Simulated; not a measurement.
System: Be, space group Pm-3m (No. 221).

Structure:
```
Be
1.0
     2.19150    0.00000    0.00000
     0.00000    2.19150    0.00000
     0.00000    0.00000    2.19150
Be
1
Direct
  0.00000 0.00000 0.00000
```

How it was computed, with an electronic-structure code: plane-wave DFT, scalar-relativistic PAW made under PBE with cores redone for the functional, no dispersion; the given relaxed cell is scaled uniformly, energy at zero smearing counts from the unscaled cell, pressure at the given Fermi-Dirac smearing is positive in compression. Level: RPBE, no spin polarisation.

```tsv
setting	value
wave cutoff	420 eV
smearing width	0.1 eV
k mesh	16×16×16
```

V(given) is 10.53 Å³/atom.

What does the calculation give for the energy change per atom against V/V(given)? The V/V(given) takes the values 0.88, 0.92, 0.96, 1.00, 1.04, 1.08, 1.12.

A third-order Birch–Murnaghan fit gives V0 = 10.54 Å³/atom, B0 = 72.9 GPa and B′ = 3.3. The energy change per atom is 42.21 meV at V/V(given) 0.88 and 28.62 meV at 1.12; the lowest computed point is at V/V(given) 1.00 (0.00 meV), and no other minimum shows.

```tsv
V/V(given)	energy change per atom (meV)
0.88	42.21
0.92	17.80
0.96	4.32
1.00	0.00
1.04	3.36
1.08	13.34
1.12	28.62
```

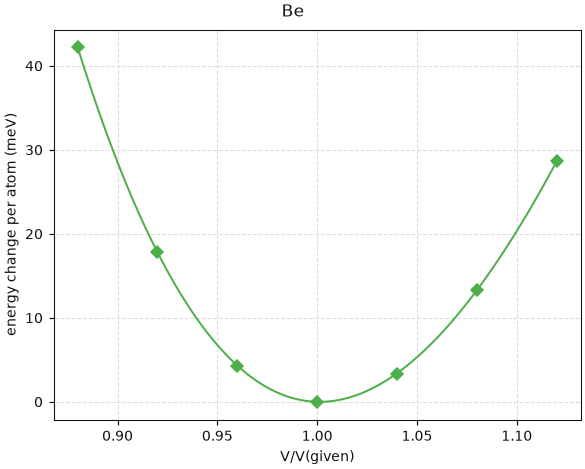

Timing: 7 timed runs behind this (RPBE equation of state) needed 0.51 to 0.69 s of wall time each (median 0.54 s), on 2 threads of Arm Neoverse V1. Launch command: `dft run input.yaml --threads 2 --pin off --max-ram 5120MiB --backend cpu --events-out ev --progress --plain --runs-dir out`. The hosts were shared, and the program was a development build.
